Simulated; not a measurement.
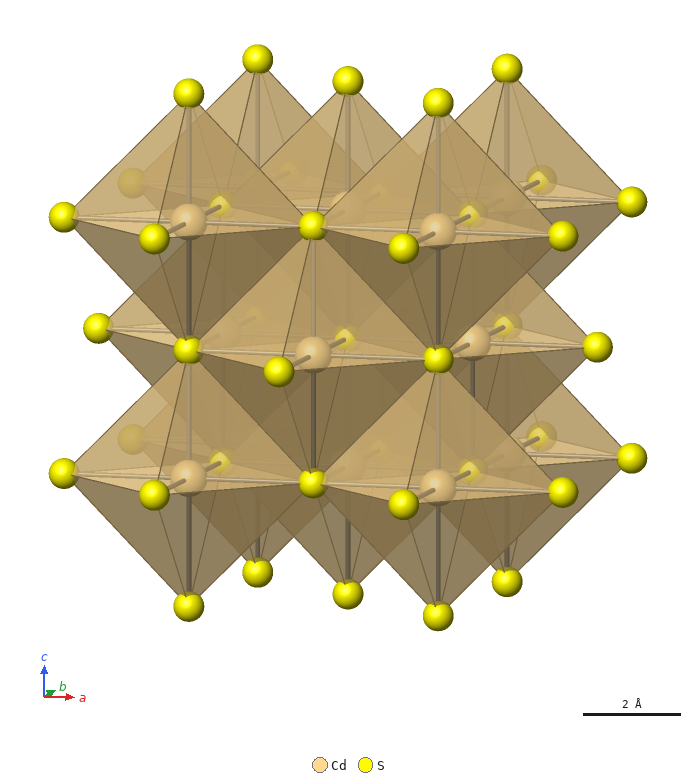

**Figure 1.** The input geometry (polyhedral view of the cell 4 times as large as that of the calculation, set on its symmetry axes, seen slightly off an axis; polyhedra are completed across the faces of the cell). An atom can appear more than once, as a periodic image.

# Run report: CdS, band-structure calculation

CdS (Fm-3m, 2 atoms in the cell), computed with DFT, LDA, all-electron LAPW, scalar-relativistic, no spin polarisation.

### What the program printed
```
Cd: projections on atomic orbitals take those of the free atom 1s2 2s2 2p6 3s2 3p6 3d10 4s2 4p6 4d10 5s2, of charge +0.00 (hamiltonian.pseudopotentials.projection_atoms)
S: projections on atomic orbitals take those of the free atom 1s2 2s2 2p6 3s2 3p4, of charge +0.00 (hamiltonian.pseudopotentials.projection_atoms)
LAPW: plane waves up to 7.877 Å⁻¹, error target 5.0e-4 eV per atom; small_component_spin mean_spin; S in spheres of 1.169 Å, 14 of its electrons in bands, Dirac shells []; Cd in spheres of 1.501 Å, 20 of its electrons in bands, Dirac shells [] (how accurate: hamiltonian.pseudopotentials.lapw.basis_error, Limitations)
Engine: dft, x86_64-unknown-linux-gnu
Pseudopotentials: kind: all_electron
Pseudopotential: Cd, LAPW, valence charge 20, lapw/all_electron/scalar/gaussian/Cd, Koelling and Harmon's equation, gaussian nucleus
Pseudopotential: S, LAPW, valence charge 14, lapw/all_electron/scalar/gaussian/S, Koelling and Harmon's equation, gaussian nucleus
Functional definition: SPW92
  exchange = slater_x
  correlation = pw_c
Crystal: 2 atoms, lattice volume = 38.059 Å³
Basis set: ecut = 236.42594615339786 eV, 331 PW (Γ), exchange–correlation at level 2
Bands: 21, of which v1, the nominal top of the filled ones, is band 17 counted from 1 (16 counted from 0)
Symmetry: 48 space group operations
Space group: Fm-3m (ITA 225), of the structure as read, at distance tolerance 3.4e-5 Å
k-points: 35 of 729
Non-local potential: Cd, projectors of the file, none
Non-local potential: S, projectors of the file, none
Initial density: superposition of atomic densities (chi_scale 0.1, normalization cell, long waves kept (reshape's long-wave potential 0.00 eV rms))
Initial wavefunctions: plane waves of lowest kinetic energy (no species holds an atomic orbital)
Functional: x = slater, c = lda
iter 1 solved again at ethr=3.36e-3 eV; its pass at ethr=1.00e-1 eV (dr2=1.14e0 eV) is discarded
SCF iter   1: F=—  HF=-162930.865873 eV  |F-HF|=—  |Δ(HF+E_count)|=         —  Δρ=4.02e-2  dr2=1.14e0  ethr=3.36e-3  ⟨swp⟩=2.0  Hψ=4909  notcnv=0
preconditioner: auto → none  [insulator: Δε(μ)=1.018 eV  Ē_g=12.202 eV  σ=0.020 eV  W_gap=1.00  n_scr=14 (ndim 8)  ℏωp=25.5 eV  f_vac=0.000  D(μ)=0.00/eV (n_scr^D=0)  ε∞_Penn≈5.4]
iter 2 solved again at ethr=6.92e-5 eV; its pass at ethr=3.36e-3 eV (dr2=2.35e-2 eV) is discarded
SCF iter   2: F=—  HF=-162930.391602 eV  |F-HF|=—  |Δ(HF+E_count)|=   4.74e-1  Δρ=8.87e-3  dr2=2.36e-2  ethr=6.92e-5  ⟨swp⟩=2.0  Hψ=3986  notcnv=0
SCF iter   3: F=—  HF=-162930.331992 eV  |F-HF|=—  |Δ(HF+E_count)|=   5.96e-2  Δρ=4.92e-3  dr2=1.13e-2  ethr=6.92e-5  ⟨swp⟩=3.0  Hψ=2415  notcnv=0
SCF iter   4: F=—  HF=-162930.327540 eV  |F-HF|=—  |Δ(HF+E_count)|=   4.45e-3  Δρ=1.15e-3  dr2=4.93e-4  ethr=3.33e-5  ⟨swp⟩=2.0  Hψ=2273  notcnv=0
SCF iter   5: F=—  HF=-162930.327178 eV  |F-HF|=—  |Δ(HF+E_count)|=   3.62e-4  Δρ=2.20e-4  dr2=1.01e-5  ethr=1.45e-6  ⟨swp⟩=2.0  Hψ=2136  notcnv=0
SCF iter   6: F=—  HF=-162930.327174 eV  |F-HF|=—  |Δ(HF+E_count)|=   3.75e-6  Δρ=4.69e-5  dr2=1.04e-6  ethr=2.98e-8  ⟨swp⟩=2.0  Hψ=2136  notcnv=0
SCF iter   7: F=-162930.327174 eV  HF=-162930.327174 eV  |F-HF|=2.59e-9  |Δ(HF+E_count)|=   1.23e-7  Δρ=4.36e-6  dr2=6.43e-9  ethr=3.05e-9  ⟨swp⟩=2.0  Hψ=2136  notcnv=0
SCF 1 converged in 7 iterations: F = -162930.327174 eV  dr2 = 6.43e-9
```

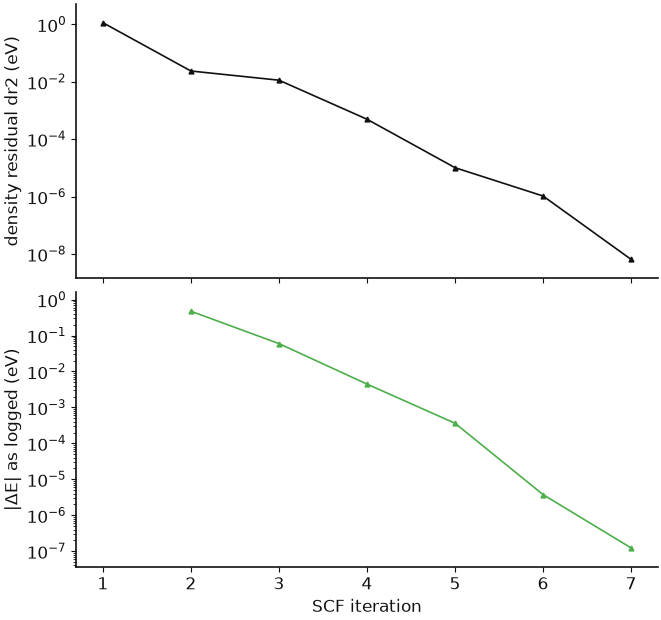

**Figure 2.** Convergence of the self-consistent field: density residual dr2 and size of the energy change against the SCF iteration. The residual falls at every step.

```
NSCF: frozen V_eff on 99 k-points
SCF converged after 7 iterations
Free energy (F): -162930.327174 eV
Harris-Foulkes:  -162930.327174 eV  (|F-HF|=2.59e-9)
Internal energy: -162930.326917 eV  (E = F + TS)
E sigma→0 (E₀):  -162930.327046 eV
Entropy (-TS):   -0.000257 eV (-0.129 meV/atom)
Fermi energy:    11.880328 eV
--- Per-component energies (eV) ---
  E_band       = -1598.911716
  E_kinetic    = 170159.186232
  E_xc         = -4737.001063
  E_electrostatic = -328352.512086  (all electrons and nuclei)
  E_smearing   = -0.000257  (= −TS)
  E_closure    = 0.000000  (closes the sum)
  E_atoms      = -162923.050266  (free atoms, spherical and without spin; not in F)
  Σ components = -162930.327174   (vs F -162930.327174, Δ=0.00e0)
  Basis errors (estimates in eV, not in F): energy 1.7e-4 per atom: plane waves 1.6e-4 (8.8e-5 summed), levels above the bands 9.3e-193, relativity 1.3e-9, radial functions 1.4e-5, core shells 5.1e-8; eigenvalues (radial functions only) 1.1e-6; not estimated: angular momenta, meshes, grids; target (lapw.basis_error) 5.0e-4; muffin-tin radii S 1.169 Å, Cd 1.501 Å
--- Forces (eV/Å), atoms counted from 1 ---
  atom   1  Cd    -0.00000000     0.00000000     0.00000000
  atom   2  S      0.00000000    -0.00000000     0.00000000
  max |Σ_I F_I| component: 2.68e-30 eV/Å
--- Stress (GPa, compression-positive) ---
        0.020912       0.000000      -0.000000
        0.000000       0.020912      -0.000000
       -0.000000      -0.000000       0.020912
  P = ⅓ Tr σ = 0.0209 GPa (0.209 kbar)
--- Band table (eV; the first three rows and the last of 35) ---
  k-point 0: bands = ["-191.8959", "-137.5917", "-137.5917", "-137.5917", "-89.6881", "-50.8524", "-50.8524", "-50.8524", "-1.5523", "3.9653", "3.9653", "3.9698", "3.9698", "3.9698", "10.8519", "10.8519", "10.8519", "12.8041", "20.9125", "20.9125", "20.9125"]
  k-point 1: bands = ["-191.8959", "-137.5917", "-137.5917", "-137.5917", "-89.6881", "-50.8527", "-50.8525", "-50.8525", "-1.4288", "3.9174", "3.9174", "3.9528", "3.9988", "3.9988", "9.8411", "10.9522", "10.9522", "13.7953", "19.8099", "20.7061", "20.7061"]
  k-point 2: bands = ["-191.8959", "-137.5917", "-137.5917", "-137.5917", "-89.6881", "-50.8535", "-50.8526", "-50.8526", "-1.0849", "3.7990", "3.7990", "3.8907", "4.0750", "4.0750", "8.3933", "11.2155", "11.2155", "15.0081", "18.7003", "19.4646", "19.4646"]
  k-point 34: bands = ["-191.8959", "-137.5917", "-137.5917", "-137.5917", "-89.6880", "-50.8543", "-50.8540", "-50.8534", "-0.3052", "3.7752", "3.9132", "3.9882", "4.3002", "4.8272", "7.7125", "8.4030", "9.0488", "15.1747", "18.2646", "19.0061", "20.0022"]
--- Löwdin populations: 2 sites ---
  site symbol       q [e]
     0     Cd     46.7440
     1      S     17.0629
  spilling = 0.003018 (of n_electrons = 64.000000)
```

### File dos.tsv
```
# E-E_F[eV]	g_bin_mean(E)[states/eV]	N(E)
# format = dft-dos/2
# fermi_ev = 11.880328
# fermi_mp_grid = 9 9 9
# fermi_mp_shift = 0 0 0
# g_bin_mean(E): the states in a bin one row spacing wide, centred on E, divided by that spacing. States that the method places at a single energy (under output.dos.method: tetrahedron, those of a tetrahedron whose four corners have one energy) are counted whole in the row whose bin holds that energy (on the edge of two bins, in the lower row). The sum of g_bin_mean over a run of rows, times the row spacing, is the number of states from half a spacing under the first of them to half a spacing over the last (a plain sum, not the trapezoid rule).
-14.000000	0.000000e0	1.600000e1
-13.800000	0.000000e0	1.600000e1
-13.600000	0.000000e0	1.600000e1
-13.400000	5.135980e-2	1.600016e1
-13.200000	2.497970e-1	1.603099e1
-13.000000	4.253927e-1	1.609845e1
-12.800000	6.290904e-1	1.620210e1
-12.600000	1.031365e0	1.636075e1
-12.400000	2.381525e0	1.663146e1
-12.200000	5.194938e0	1.742358e1
-12.000000	3.653177e-2	1.800000e1
-11.800000	0.000000e0	1.800000e1
-11.600000	0.000000e0	1.800000e1
-11.400000	0.000000e0	1.800000e1
-11.200000	0.000000e0	1.800000e1
-11.000000	0.000000e0	1.800000e1
-10.800000	0.000000e0	1.800000e1
-10.600000	0.000000e0	1.800000e1
-10.400000	0.000000e0	1.800000e1
-10.200000	0.000000e0	1.800000e1
-10.000000	0.000000e0	1.800000e1
-9.800000	0.000000e0	1.800000e1
-9.600000	0.000000e0	1.800000e1
-9.400000	0.000000e0	1.800000e1
-9.200000	0.000000e0	1.800000e1
-9.000000	0.000000e0	1.800000e1
-8.800000	0.000000e0	1.800000e1
-8.600000	0.000000e0	1.800000e1
-8.400000	0.000000e0	1.800000e1
-8.200000	1.105827e1	1.863208e1
-8.000000	1.538814e1	2.194639e1
-7.800000	8.056799e0	2.403647e1
-7.600000	1.151446e1	2.660905e1
-7.400000	1.860606e0	2.740980e1
-7.200000	1.226906e0	2.770680e1
-7.000000	8.093781e-1	2.792994e1
-6.800000	8.544846e-2	2.799989e1
-6.600000	0.000000e0	2.800000e1
-6.400000	0.000000e0	2.800000e1
-6.200000	0.000000e0	2.800000e1
-6.000000	0.000000e0	2.800000e1
-5.800000	0.000000e0	2.800000e1
-5.600000	0.000000e0	2.800000e1
-5.400000	0.000000e0	2.800000e1
-5.200000	4.812850e-1	2.804065e1
-5.000000	8.019307e-1	2.817480e1
-4.800000	1.057550e0	2.835141e1
-4.600000	1.955956e0	2.862930e1
-4.400000	2.362983e0	2.913080e1
-4.200000	1.032129e0	2.945834e1
-4.000000	5.267555e-1	2.959249e1
-3.800000	4.745697e-1	2.969171e1
-3.600000	6.551582e-1	2.979853e1
-3.400000	8.207531e-1	2.995091e1
-3.200000	8.968845e-1	3.012283e1
-3.000000	8.764066e-1	3.030098e1
-2.800000	9.974735e-1	3.047757e1
-2.600000	1.356318e0	3.072042e1
-2.400000	1.301839e0	3.099443e1
-2.200000	1.310982e0	3.124842e1
-2.000000	1.403936e0	3.152268e1
-1.800000	1.408081e0	3.179945e1
-1.600000	1.409904e0	3.208803e1
-1.400000	1.392228e0	3.236620e1
-1.200000	1.480147e0	3.265801e1
-1.000000	1.476506e0	3.294975e1
-0.800000	1.385548e0	3.323480e1
-0.600000	1.402073e0	3.351565e1
-0.400000	1.151430e0	3.377808e1
-0.200000	5.801824e-1	3.396469e1
0.000000	2.039673e-3	3.400000e1
0.200000	2.203955e-2	3.400171e1
0.400000	4.904367e-2	3.400887e1
0.600000	7.595728e-2	3.402130e1
0.800000	1.054370e-1	3.403941e1
1.000000	1.357386e-1	3.406353e1
1.200000	1.600503e-1	3.409327e1
1.400000	1.868197e-1	3.412781e1
1.600000	2.181520e-1	3.416821e1
1.800000	2.561119e-1	3.421538e1
2.000000	3.024334e-1	3.427110e1
2.200000	3.535039e-1	3.433659e1
2.400000	4.101187e-1	3.441276e1
2.600000	4.754400e-1	3.450107e1
2.800000	5.675816e-1	3.460420e1
3.000000	7.171274e-1	3.473096e1
3.200000	1.025693e0	3.489540e1
3.400000	1.062749e0	3.511545e1
3.600000	1.164961e0	3.533901e1
3.800000	1.706992e0	3.559954e1
4.000000	7.767880e-1	3.592464e1
4.200000	1.698745e-1	3.597555e1
4.400000	5.243903e-2	3.599605e1
4.600000	1.152344e-2	3.599998e1
4.800000	5.150080e-1	3.605594e1
5.000000	6.229525e-1	3.616223e1
5.200000	9.832821e-1	3.630882e1
5.400000	1.078667e0	3.654005e1
5.600000	9.084563e-1	3.673336e1
5.800000	1.105595e0	3.692180e1
6.000000	1.715483e0	3.719815e1
6.200000	2.295158e0	3.762227e1
6.400000	1.127820e0	3.798334e1
6.600000	7.310749e-1	3.813879e1
6.800000	1.197128e0	3.831036e1
7.000000	1.978030e0	3.864542e1
7.200000	1.998091e0	3.906193e1
7.400000	1.806771e0	3.943597e1
7.600000	1.779859e0	3.979250e1
7.800000	2.048217e0	4.015376e1
8.000000	2.084003e0	4.062685e1
```

### File populations.tsv
```
# site	symbol	l	j	q
# orbitals = lowdin
# n_electrons = 64.000000
# spilling = 0.003018
# projection_atom_Cd: 1s2 2s2 2p6 3s2 3p6 3d10 4s2 4p6 4d10 5s2
# projection_atom_S: 1s2 2s2 2p6 3s2 3p4
0	Cd	0_1S	-	1.999999
0	Cd	0_2S	-	1.999979
0	Cd	0_3S	-	1.999650
0	Cd	0_4S	-	1.994642
0	Cd	0_5S	-	0.775865
0	Cd	1_2P	-	5.999999
0	Cd	1_3P	-	5.999979
0	Cd	1_4P	-	5.999420
0	Cd	2_3D	-	9.999984
0	Cd	2_4D	-	9.974472
1	S	0_1S	-	1.999973
1	S	0_2S	-	1.998843
1	S	0_3S	-	1.899147
1	S	1_2P	-	5.999806
1	S	1_3P	-	5.165089
```

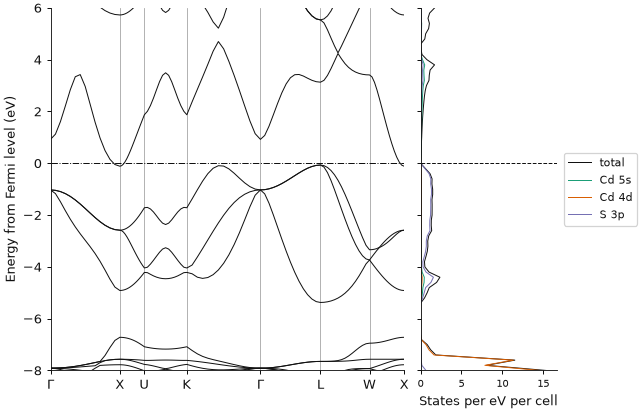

**Figure 3.** Band structure along Γ–X–U–K–Γ–L–W–X and density of states (projected on atomic shells), with energies from the Fermi level.

This output came from the following input.

### The input
```yaml
crystal:
  lattice:
    - [0.0, 2.6697820582, 2.6697820582]
    - [2.6697820582, 0.0, 2.6697820582]
    - [2.6697820582, 2.6697820582, 0.0]
  atoms:
    - { symbol: Cd, position: [0.0, 0.0, 0.0] }
    - { symbol: S, position: [0.5, 0.5, 0.5] }
kpoints:
  mp_grid: { grid: [9, 9, 9] }
  band_path:
    path:
      - [0.0, 0.0, 0.0]
      - [0.5, 0.0, 0.5]
      - [0.625, 0.25, 0.625]
      - [0.375, 0.375, 0.75]
      - [0.0, 0.0, 0.0]
      - [0.5, 0.5, 0.5]
      - [0.5, 0.25, 0.75]
      - [0.5, 0.0, 0.5]
    npoints: 14
scf:
  occupations: { method: fermi_dirac, width: 0.02 }
hamiltonian:
  xc: lda
  pseudopotentials: { kind: all_electron, lapw: { basis_error: 0.0005 } }
output:
  forces: true
  stress: true
  eigenvalues: true
  populations: true
  dos: { projected: true, de: 0.2, e_range: [-14, 8] }
```

Run as:
```bash
dft run input.yaml --threads 1 --pin off --max-ram 2048MiB --backend cpu --events-out ev --progress --plain --runs-dir out
```

### Key numbers

```tsv
quantity	value
outcome	converged
space group (tolerance 0.01 Å)	Fm-3m (225)
electrons in bands (core shells apart)	34
free energy	−162930.3272 eV
Fermi energy	11.880 eV
pressure	0.02 GPa
largest force (length of the vector)	under 0.001 eV/Å
hardware	1 thread of Intel Xeon (Sapphire Rapids), 32 GiB of memory available, shared host
wall time	8.7 s
peak memory	0.35 GiB
```
